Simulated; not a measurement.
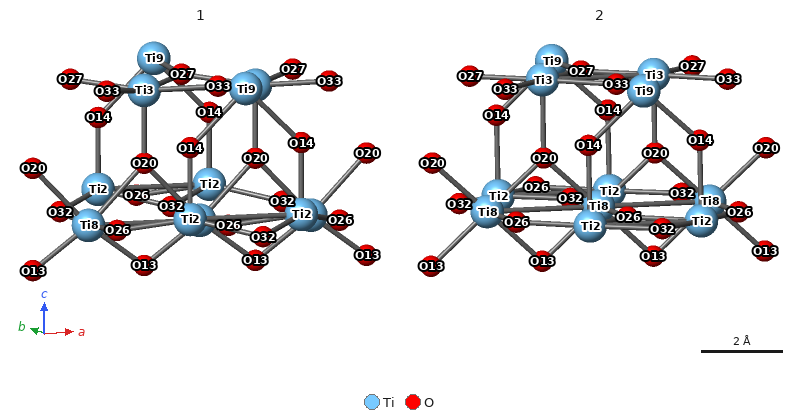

Two geometries of a slab of composition Ti$_{12}$O$_{24}$, drawn at one scale. One is the start of a relaxation, the other its converged end. A ball-and-stick model of the atoms within 5.0 Å of the atom that moves most (axes of the 2 × 1 repeat of the cell, outlined in the plane, without the vacuum (origin shifted)), seen slightly off an axis.

Level of theory: DFT, PBEsol, PAW, plane waves. Set-up: plane-wave cutoff 420 eV; k-point mesh 6 × 3 × 1; no spin polarisation; atoms relaxed in a fixed cell; force threshold 0.03 eV/Å; at most 80 steps.

Question: Which of the two is the end point?

Answer: Structure 1 is the relaxed one. The energy falls by 2.810 eV per cell of the calculation in 6 geometry steps. The largest force component goes from 3 to 0.0082 eV/Å. The largest move relative to the structure's centre is that of Ti8, 0.35 Å along the normal (−c). By element the largest moves are Ti 0.35 Å, O 0.24 Å. The cell stays as it was. Near-neighbour distances that change, for instance: Ti2–O14 2.003 → 1.791 Å, Ti8–O20 1.920 → 2.090 Å, Ti8–O13 1.971 → 1.814 Å, Ti3–O20 1.956 → 1.817 Å. Bond angles that change, for instance: Ti8–O13–Ti8 96.6° → 108.2°, Ti8–O20–Ti8 98.3° → 89.3°, Ti3–O20–Ti8 129.2° → 135.3°.

Time and hardware: the PBEsol relaxation behind this (36 atoms in its input) took 8 s (wall time) on one NVIDIA GB200 GPU, with 8 threads of Arm Neoverse V2. Command: `dft run in.yaml --threads 8 --pin off --max-ram 118750MiB --runs-dir r --events-out ev --progress --plain --backend cuda --devices 0, --max-vram 170GiB`. The host was shared, and the program was a development build.
